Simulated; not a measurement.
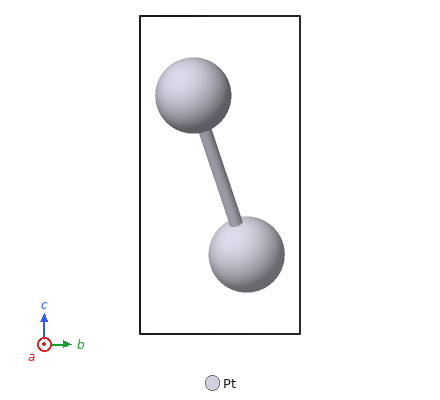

Pt (P6_3/mmc, No. 194): the end point of a relaxation with the program, DFT, RPBE, plane waves (420 eV) with PAW, scalar-relativistic; the starting structure was generated, so it need not be a known form of this composition.

```xyz
2
Lattice="2.7821 0.0000 0.0000 -1.3911 2.4094 0.0000 0.0000 0.0000 4.7878" Properties=species:S:1:pos:R:3 pbc="T T T"
Pt    0.0000    1.6063    1.1970
Pt    1.3911    0.8031    3.5909
```

What will a map of the projected electrostatic potential along [100] show? Computed as the sum of neutral-atom potentials (tabulated electron scattering factors, B = 0.5 Å²) projected along the beam and smoothed by 0.25 Å; brighter is more positive. The display is stretched by a gamma of 0.7; percentages refer to the linear signal.

The columns repeat on a rectangular net of 2.41 × 4.79 Å (plane group p2mg). All columns are alike (Pt). The shortest distance between visible columns is 2.41 Å in projection. Along the beam the structure repeats every 2.78 Å (by the cell; the image doesn't show it).

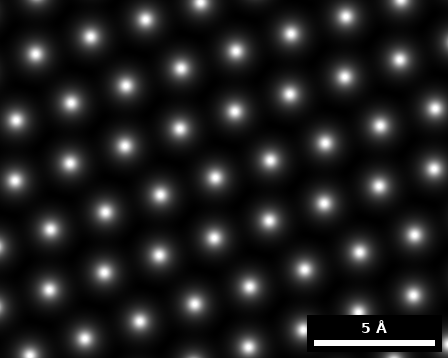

The simulated image.

What mean inner potential do neutral atoms give for this crystal?

About 32 V (the sum of the forward scattering factors over the cell volume; bonding usually lowers the true value).

Timing: the RPBE relaxation behind this (2 atoms in its input) took 9.8 s of wall time on 2 threads (processor not recorded). The program was a development build.
